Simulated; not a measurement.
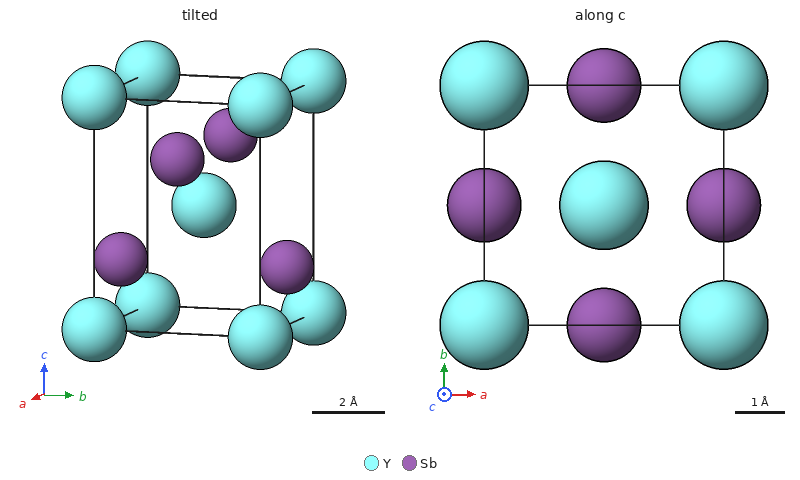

Drawn in the spheres-only manner and seen slightly off an axis and along the c axis. The edges of the conventional unit cell are marked.

YSb, space group I-4m2 (No. 119), a = 4.905 Å, b = 4.905 Å, c = 6.593 Å, α = 90.00°, β = 90.00°, γ = 90.00°. Starting structure: a structure type filled with these elements by a generator (whether the compound takes this form wasn't checked). The cell was then strained or its atoms displaced on purpose. It was the input of a calculation with the program.

This one geometry was computed with an electronic-structure code (DFT, plane waves, PAW) at three levels of theory: HSE06, PBE and r2SCAN. It was relaxed with r2SCAN and then strained.

Question: How does the band gap change with the level of theory?

Answer: PBE: a gap of 1.28 eV, direct; r2SCAN: a gap of 1.57 eV, direct; HSE06: a gap of 1.90 eV, direct.

Question: Collect the results in a table.

Answer:
| level | cutoff (eV) | k-mesh of the run's cell | gap (eV) | pressure (GPa) |
| --- | --- | --- | --- | --- |
| HSE06 | 420 | 4×4×4 | 1.90 | 2.1 |
| PBE | 420 | 6×6×6 | 1.28 | 2.3 |
| r2SCAN | 500 | 6×6×6 | 1.57 | 2.2 |

Gaps are taken on the k-mesh, the band path or extra points of each run.

Wall-clock times with 2 atoms in the input: PBE single point, 2.1 s; r2SCAN single point, 4.3 s; HSE06 single point, 26 s. They ran on 4 threads (processor not recorded). This isn't a like-for-like benchmark. The program was a development build.
